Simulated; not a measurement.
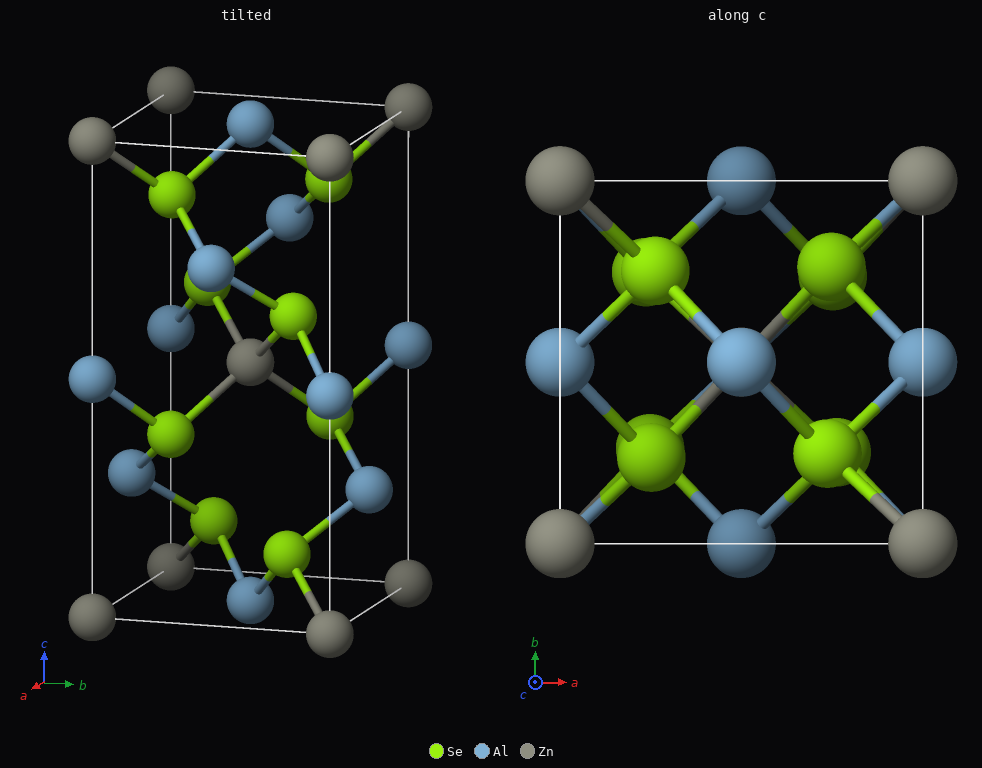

Drawn in the ball-and-stick manner and seen slightly off an axis and along the c axis. The conventional unit cell is outlined; an atom on or near a face, edge or corner is repeated at each equivalent position. Cell: a = 5.63 Å, b = 5.63 Å, c = 10.97 Å, α = 90.00°, β = 90.00°, γ = 90.00°.

It goes back to a generated cell, made by putting these elements into a known structure type (the compound may or may not exist in this form). The final geometry of a relaxation with the program, DFT, PAW plane waves, PBE is shown.

### Summary of the structure:

The formula is Al2ZnSe4. Space group I-4 (No. 82), lattice body-centred tetragonal. With Z = 2, the cell contains 4 Al, 2 Zn, 8 Se. About every Se there are two Al and one Zn in a trigonal pyramidal arrangement (about 2.4 Å to Al, 2.5 Å to Zn). Al bonds to four Se in a distorted tetrahedral arrangement at about 2.4 Å. Around each Zn lie four Se in a tetrahedral arrangement at about 2.5 Å. The bonds build a three-dimensional framework.

Computational set-up: DFT, PAW plane waves, PBE, a basis cut at 420 eV, k-points about 0.25 Å⁻¹ apart, Fermi-Dirac smearing of 0.038 eV, no spin polarisation.

### What is the electronic character?

A semiconductor at this level, with a gap of 2.15 eV on the k-mesh.

### What net charge does each kind of atom have (Bader)?

Al +2.11 e; Zn +0.74 e; Se -1.24 e.

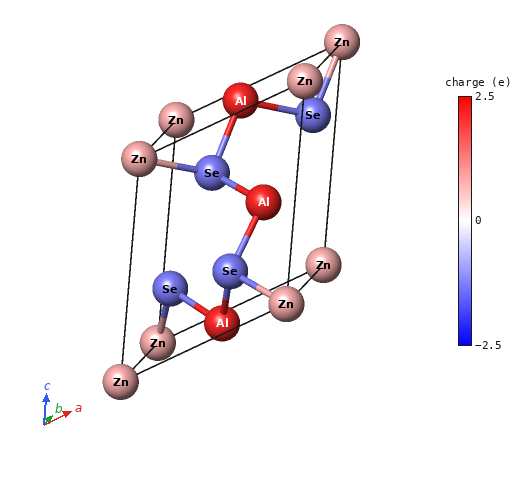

The atoms coloured by those charges. The run's cell of 7 atoms is drawn, so axes and origin can differ from the first picture.

### Has the structure come to rest?

Yes. All forces vanish to within 0.01 eV/Å. The pressure is 0.0 GPa, close to zero.

Cost: the run behind this (7 atoms in its input) needed 1.9 min of wall time on 2 threads (processor not recorded). The command was `dft run input.yaml --threads 2 --pin off --max-ram 3584MiB --backend cpu --events-out ev --progress --plain --runs-dir out`. The program was a development build.
